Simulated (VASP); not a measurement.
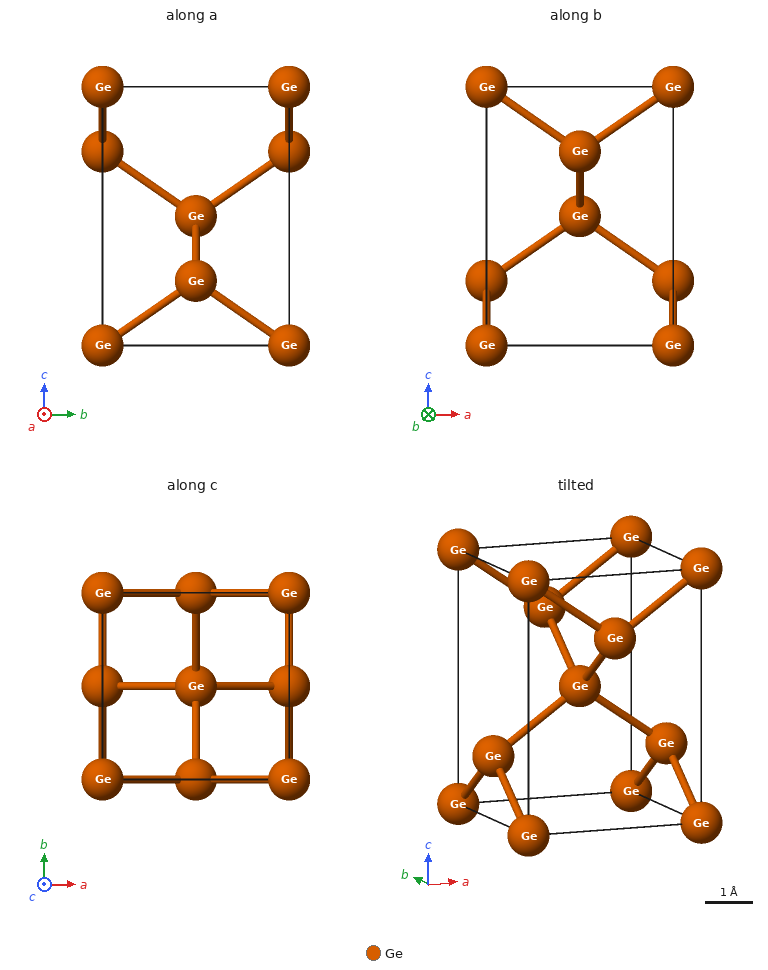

Structure drawing (ball-and-stick), viewed along the a axis, along the b axis, along the c axis and slightly off an axis. The frame is the conventional unit cell; atoms at its boundary are shown with their periodic copies.

Lattice parameters: a = 4.0119 Å, b = 4.0119 Å, c = 5.5603 Å, α = 90.000°, β = 90.000°, γ = 90.000°.

Express the structure as a CIF in P1 with every atom of the cell.

```cif
data_structure
_symmetry_space_group_name_H-M 'P 1'
_symmetry_Int_Tables_number 1
_cell_length_a 4.0119
_cell_length_b 4.0119
_cell_length_c 5.5603
_cell_angle_alpha 90.000
_cell_angle_beta 90.000
_cell_angle_gamma 90.000
_cell_volume 89.50
loop_
_atom_site_label
_atom_site_type_symbol
_atom_site_fract_x
_atom_site_fract_y
_atom_site_fract_z
_atom_site_occupancy
Ge1 Ge 0.0000 0.0000 0.0000 1
Ge2 Ge 0.0000 0.5000 0.2500 1
Ge3 Ge 0.5000 0.5000 0.5000 1
Ge4 Ge 0.5000 0.0000 0.7500 1
```

The starting point was a structure type filled with this element by a generator (whether the element takes this form wasn't checked). The cell was then strained or its atoms displaced on purpose. It was the input of a calculation with VASP.

Timing: the r2SCAN single point behind this (2 atoms in its input) took 3.3 min of wall time on one MPI rank of Intel Xeon Platinum 8488C. Command: `mpirun -np 1 vasp_std`. The host was shared with other jobs.
